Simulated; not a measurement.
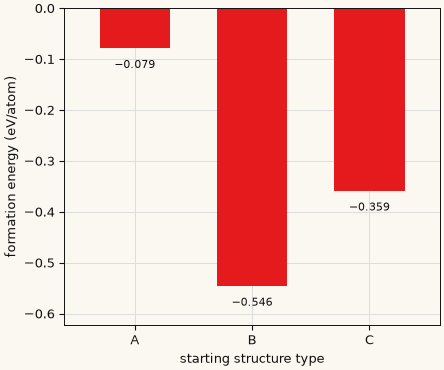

Plotted: formation energy of each starting structure type for YIr₂. The labels are replaced by letters. In alphabetical order the cases are: AlB2 type; Cu2Sb type; cadmium chloride type.

Computed with an electronic-structure code: a formula put on the sites of a structure type, uncorrected energy per atom over the elements' standard states (H N O F Cl as gases), plane-wave PAW DFT, cell and atoms relaxed at 0 K and 0 GPa, spin start parallel or as listed, metals to 4 meV/atom. Level: PBE, no spin polarisation.

- wave cutoff: 420 eV

The names give the starting types; a cell can relax into another structure.

Question: Which letter stands for which starting structure type?

Answer: A: cadmium chloride type (−0.079 eV/atom); B: AlB2 type (−0.546 eV/atom); C: Cu2Sb type (−0.359 eV/atom).

Cost: 3 timed runs behind this (PBE cell relaxation; inputs of 3 to 6 atoms) needed 26 to 87 s of wall time each, on one thread of Intel Xeon 6975P-C (Granite Rapids). The hosts were shared with other jobs. The program was a development build.
